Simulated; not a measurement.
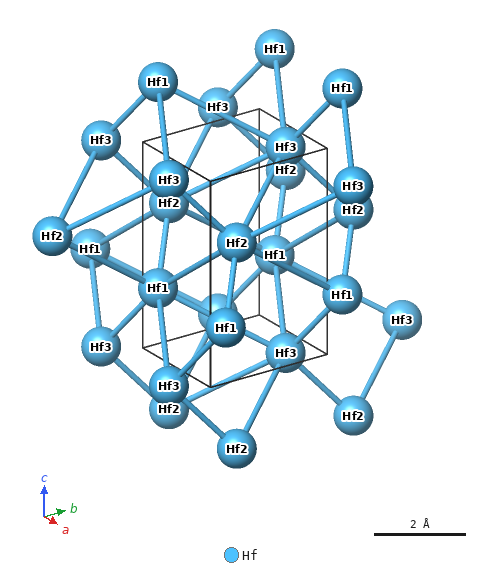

Solid Hf (built on the trigonal selenium_152 type) (coarse preliminary run), before the relaxation. A ball-and-stick model of the cell of the calculation, seen slightly off an axis.

Case: trigonal selenium type (P3_121, No. 152).

Method: DFT PBEsol, scalar-relativistic, plane waves, PAW.

Input
```yaml
crystal:
  lattice:
    - [4.1083145766, 0.0, 0.0]
    - [-2.0541572884, 3.5579047901, 0.0]
    - [0.0, 0.0, 4.6610204125]
  atoms:
    - { symbol: Hf, position: [0.2254, 0.0, 0.3333333333] }
    - { symbol: Hf, position: [0.0, 0.2254, 0.6666666667] }
    - { symbol: Hf, position: [0.7746, 0.7746, 0.0] }
basis:
  ecutwfc: 420
kpoints:
  mp_grid: { grid: [6, 6, 4] }
hamiltonian:
  xc: pbesol
scf:
  occupations: { method: gaussian, width: 0.1 }
  lower_state_search: "off"
output:
  forces: true
  stress: true
  eigenvalues: true
relax:
  adjacent_minimum: "off"
  f_tol: 0.04
  max_steps: 70
  cell: { stress_tol: 0.4 }
```

**Predict the outcome.**

The largest moves relative to the cell, 0.54 Å, are those of Hf1, Hf2 and Hf3. Hf1 goes along +a. Cell: a = b 4.108 → 4.962 Å (+20.8 %), c 4.661 → 3.007 Å (−35.5 %). Volume −5.9 %. Near-neighbour distances that change, for instance: Hf1–Hf1 4.661 → 3.007 Å, Hf1–Hf2 2.233 → 3.035 Å, Hf1–Hf2 (another image) 4.206 → 3.497 Å, Hf1–Hf2 (another image) 3.233 → 3.035 Å. Bond angles that change, for instance: Hf2–Hf1–Hf3 103.1° → 70.3°, Hf2–Hf1–Hf2 78.9° → 109.7°, Hf2–Hf1–Hf3 99.0° → 70.3°. The space group (tolerance 0.01 Å) goes from P3_121 (No. 152) to R-3m (No. 166). After 13 accepted moves (16 points after the start) the energy has fallen by 7.453 eV per cell of the calculation. The largest force component goes from 7.2 to 0.0002 eV/Å. The pressure goes from 16.39 to 0.01 GPa. The line search rejected the trial step at point 10 of the run, counted from 0. The SCF was repeated twice at an unchanged geometry on a basis and grid sized afresh for the cell, which shifted the energy by 56.9 meV per cell of the calculation at most.

Step by step:

| step | E − E(0), meV/atom | largest force component, eV/Å | pressure, GPa | volume, Å³/atom | note |
| --- | --- | --- | --- | --- | --- |
| 0 | 0.00 | 7.1553 | 16.39 | 22.710 |  |
| 1 | -1049.95 | 4.2240 | 8.91 | 22.260 |  |
| 2 | -1545.39 | 0.6937 | 3.75 | 22.286 |  |
| 3 | -1692.83 | 0.0833 | 1.91 | 22.449 |  |
| 4 | -1847.88 | 0.4470 | 0.34 | 22.315 |  |
| 5 | -1996.88 | 0.2374 | -0.43 | 21.991 |  |
| 6 | -2136.10 | 0.1066 | 0.95 | 21.409 |  |
| 7 | -2275.72 | 0.0515 | 2.76 | 20.797 |  |
| 8 | -2394.90 | 0.0178 | 4.64 | 20.344 |  |
| 9 | -2452.18 | 0.0337 | 4.84 | 20.340 |  |
| 10 | -2147.65 | 3.2509 | 1.39 | 22.046 | rejected |
| 11 | -2462.16 | 0.0297 | 1.04 | 20.919 |  |
| 12 | -2462.73 | 0.0239 | -0.04 | 21.095 |  |
| 13 | -2481.68 | 0.0232 | 1.37 | 21.095 | same geometry, new basis |
| 14 | -2484.31 | 0.0004 | 0.28 | 21.318 |  |
| 15 | -2484.41 | 0.0002 | 0.01 | 21.374 |  |
| 16 | -2484.47 | 0.0002 | 0.01 | 21.374 | same geometry, new basis |

Final geometry:

```xyz
3
Lattice="4.9623 0.0000 0.0000 -2.4812 4.2975 0.0000 0.0000 0.0000 3.0068" Properties=species:S:1:pos:R:3 pbc="T T T"
Hf   -0.8271    4.2975    1.0023
Hf   -0.8270    1.4324    2.0045
Hf    1.6541    2.8651    3.0068
```

The end point in the same view:

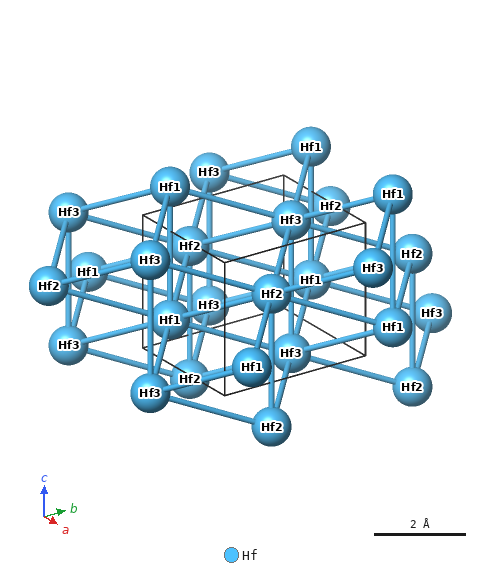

Time and hardware: the PBEsol cell relaxation behind this (3 atoms in its input) needed 88 s of wall time on one thread (processor not recorded). The program was a development build.
